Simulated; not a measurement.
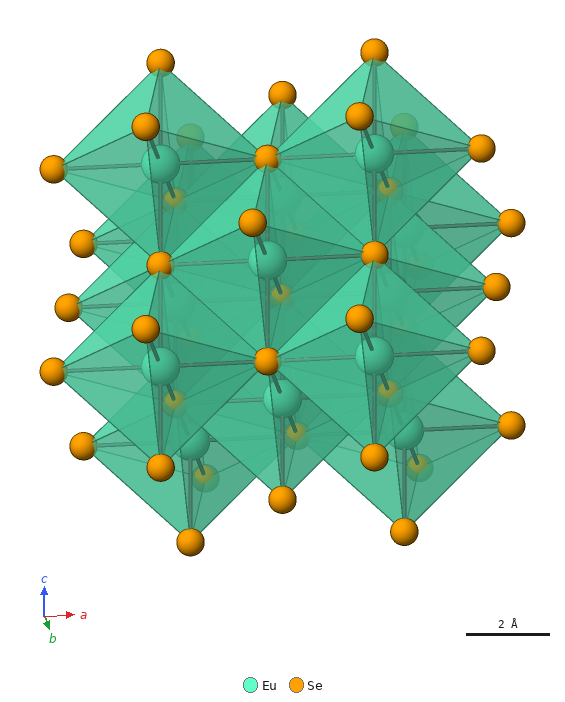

Fig. 1: The input geometry (polyhedral view of the cell 4 times as large as that of the calculation, set on its symmetry axes, seen at an oblique angle; polyhedra are completed across the faces of the cell).

## Single-point calculation, with input and output: EuSe

System: EuSe (Fm-3m, 2 atoms in the cell).
Method: DFT, LDA, plane waves, PAW, spin-polarised.

The run did not end well.

Input file
```yaml
crystal:
  lattice:
    - [0.0, 2.6161113205, 2.6161113205]
    - [2.6161113205, 0.0, 2.6161113205]
    - [2.6161113205, 2.6161113205, 0.0]
  atoms:
    - { symbol: Eu, position: [0.0, 0.0, 0.0], spin: 7.0 }
    - { symbol: Se, position: [0.5, 0.5, 0.5] }
magnetization:
  spin_polarized: true
kpoints:
  mp_grid: { grid: [11, 11, 11] }
scf:
  occupations: { method: fermi_dirac, width: 0.08 }
  max_iter: 3
hamiltonian:
  xc: lda
  pseudopotentials: { kind: paw }
output:
  forces: true
  stress: true
  eigenvalues: true
  populations: true
```

Run as:
```bash
dft run input.yaml --threads 1 --pin off --max-ram 3072MiB --backend cpu --events-out ev --progress --plain --runs-dir out
```

Log
```
Eu: projections on atomic orbitals take those of the free atom [Kr 4d10] 4f7 5s2 5p6 5d0 6s2, of charge +0.00 (hamiltonian.pseudopotentials.projection_atoms); the dataset's partial waves leave at most 1.0e-3 of an orbital's norm unspanned inside its sphere
Engine: dft, aarch64-unknown-linux-gnu
Pseudopotentials: kind: paw
Pseudopotential: Eu, paw, valence charge 17, recommended cutoff 420 eV (normal), Eu.paw
Pseudopotential: Se, paw, valence charge 16, recommended cutoff 420 eV (normal), Se.paw
Functional definition: SPW92
  exchange = slater_x
  correlation = pw_c
Crystal: 2 atoms, lattice volume = 35.810 Å³
Basis set: ecut = 420 eV, 725 PW (Γ)
Bands: 24, of which v1, the nominal top of the filled ones, is band 17 counted from 1 (16 counted from 0)
Symmetry: 48 space group operations
Space group: Fm-3m (ITA 225), of the structure as read, at distance tolerance 3.3e-5 Å
Magnetic group: BNS 225.116 (UNI 1618), of the structure as read, at distance tolerance 3.3e-5 Å
k-points: 56 of 1331
Non-local potential: Eu, projectors of the file, l = 0: 3, l = 1: 2, l = 2: 2, l = 3: 3
Non-local potential: Se, projectors of the file, l = 0: 2, l = 1: 2, l = 2: 3, l = 3: 1
PAW form: soft (Blöchl's): semilocal exchange-correlation on the pseudo side does not see the compensation charge
PAW frozen core: Eu, regenerated for the run's functional, and the local potential with it (the file was generated under x = pbe(κ = 0.804, μ = 0.2195149727645171), c = pbe(β = 0.06672455060314922))
PAW frozen core: Se, regenerated for the run's functional, and the local potential with it (the file was generated under x = pbe(κ = 0.804, μ = 0.2195149727645171), c = pbe(β = 0.06672455060314922))
PAW one-centre angular grid: Eu, 590 points (default); XC on 64 Gauss nodes
PAW one-centre angular grid: Se, 590 points (default); XC on 64 Gauss nodes
Initial density: superposition of atomic densities (chi_scale 0.1, normalization cell)
Starting moments: Σ|m| = 7 μB on 1 of 2 sites
Initial wavefunctions: pseudopotential atomic-orbital guess
Functional: x = slater, c = lda
iter 1 solved again at ethr=8.81e-4 eV; its pass at ethr=3.10e-3 eV (dr2=2.91e-1 eV) is discarded
SCF iter   1: F=—  HF=-13951.422469 eV  |F-HF|=—  |Δ(HF+E_count)|=         —  Δρ=2.62e-2 (↑1.90e-2 ↓2.62e-2)  dr2=2.92e-1  dr2_m=9.75e-2  M=6.542 μB ∫|m|=6.639 μB  β_m=0.30  ethr=8.81e-4  ⟨swp⟩=4.2  Hψ=28794  notcnv=0
Mixer restart at iter 1: flushing history
preconditioner: auto → Kerker (q_TF=auto, 2.691 Å⁻¹)  [metal: Δε(μ)=0.029 eV  Ē_g=12.377 eV  σ=0.080 eV  W_gap=0.09  n_scr=14 (ndim 8)  ℏωp=28.4 eV  f_vac=0.000  D(μ)=2.20/eV (n_scr^D=14)]
spin=Collinear: Kerker preconditioning applied to the charge; magnetization (m = ρ↑ − ρ↓) channel mixes plain (no charge-response kernel on spin).
SCF iter   2: F=—  HF=-13951.429864 eV  |F-HF|=—  |Δ(HF+E_count)|=   7.39e-3  Δρ=1.90e-2 (↑1.40e-2 ↓1.90e-2)  dr2=1.53e-1  dr2_m=5.40e-2  M=6.551 μB ∫|m|=6.653 μB  β_m=0.63  ethr=8.81e-4  ⟨swp⟩=4.9  Hψ=17627  notcnv=0
SCF iter   3: F=—  HF=-13951.540683 eV  |F-HF|=—  |Δ(HF+E_count)|=         —  Δρ=6.21e-3 (↑6.21e-3 ↓3.06e-3)  dr2=2.21e-2  dr2_m=3.34e-3  M=6.587 μB ∫|m|=6.704 μB  β_m=0.63  ethr=4.65e-4  ⟨swp⟩=4.3  Hψ=19254  notcnv=0
Mixer restart at iter 3: flushing history
Error: did not converge after 3 iterations: dr2 = 2.21e-2 (threshold 1.00e-7), under the density mixer `msr1`, which `scf.mixing.algorithm: auto` chose by the deck's other keys (type `scf.mixing.algorithm: msr1` to keep it); raise `scf.max_iter`, which need not help a stalled SCF, or adjust the mixing (`scf.mixing`) or, under a smearing, its width (`scf.occupations.width`, in either direction: another width is another result); this SCF holds its density and magnetisation to the symmetry operations that it keeps, and cannot end on a state that breaks one of them: if the state sought breaks one, re-run with `crystal.symmetry.detect: false`, without `crystal.symmetry.time_reversal: true`, on a non-collinear deck whose state breaks time reversal, with `crystal.symmetry.time_reversal: false` beside it (there exact exchange or a DFT+U term alone can polarise the run; a magnetic state wants starting moments), where the deck allows it (that run may end on another state, and need not converge either); the iterations of this SCF solved its open shells (`scf.mixing.spin_hold`): under `scf.lower_state_search: off` none does, but the run then seeks no lower state either and can end higher — the other mixer that `auto` picks from is left to try (`scf.mixing.algorithm: broyden`); it can need more iterations, either can converge an SCF that the other leaves open, and the two can end on different states; the input reference at `scf.mixing.algorithm` says more, and from which start to try it
```

What the run reported

| quantity | value |
| --- | --- |
| outcome | not converged |
| space group (tolerance 0.01 Å) | Fm-3m (225) |
| hardware | 1 thread of Arm Neoverse V2, 112 GiB of memory available, shared host |
| wall time | 5.5 s |
| peak memory | 0.34 GiB |

What went wrong

This input holds a deliberate fault: too few SCF iterations. The cap is below what the field needs. The run did not converge: “did not converge after 3 iterations: dr2 = 2.21e-2 (threshold 1.00e-7), under the density mixer `msr1`, which `scf.mixing.algorithm: auto` chose by the deck's other keys (type `scf.mixing.algorithm: msr1` to keep it) …” Its last values are not results.
